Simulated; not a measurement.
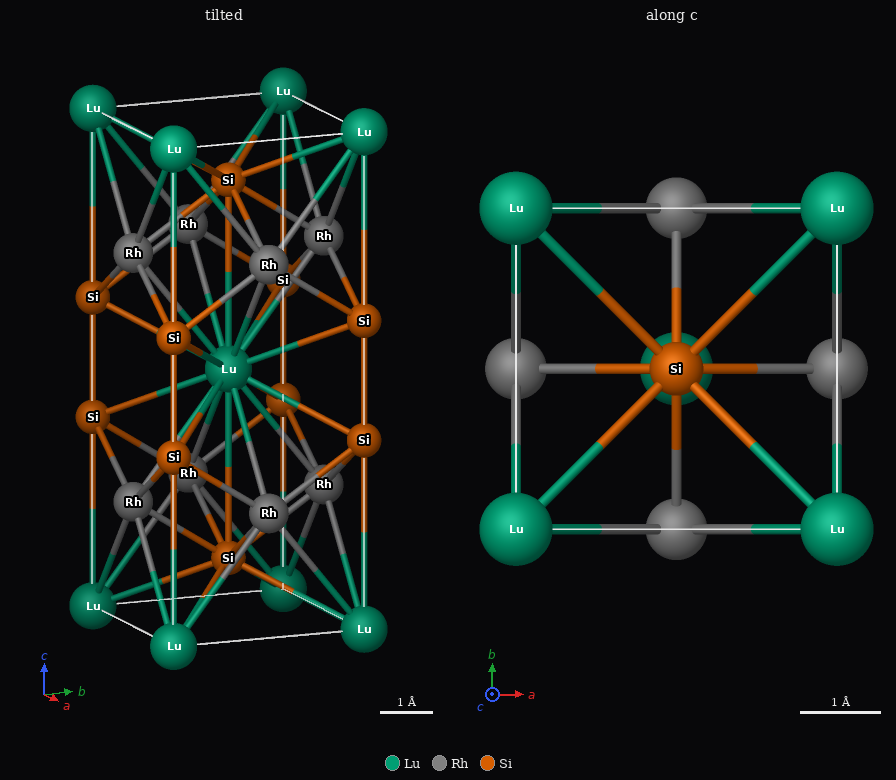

The crystal in a ball-and-stick representation, seen slightly off an axis and along the c axis. Lines trace the edges of the conventional unit cell.

LuSi2Rh2, space group I4/mmm (No. 139), a = 4.03 Å, b = 4.03 Å, c = 9.92 Å, α = 90.00°, β = 90.00°, γ = 90.00°.

Setup: DFT PBE, scalar-relativistic, plane waves, PAW; E_cut = 420 eV, k-points about 0.33 Å⁻¹ apart, Gaussian smearing of 0.05 eV, no spin polarisation.

> Is it conducting or gapped at this level?

A metal: bands cross the Fermi level.

> Which way would the volume go on relaxing?

The computed pressure is 0.1 GPa, close to zero.

The structure was taken from a structure type filled with these elements by a generator (whether the compound takes this form wasn't checked). Earlier steps of the study, as a rule a relaxation of our own, may have changed the cell and positions, so they can lie some per cent off the listed ones. It was run through an electronic-structure code as a DFT input.

The PBE single point behind this (25 atoms in its input) needed 9.1 s of wall time on 8 threads of Arm Neoverse V2, with a peak memory of 2.2 GiB. The host was shared, and the program was a development build.
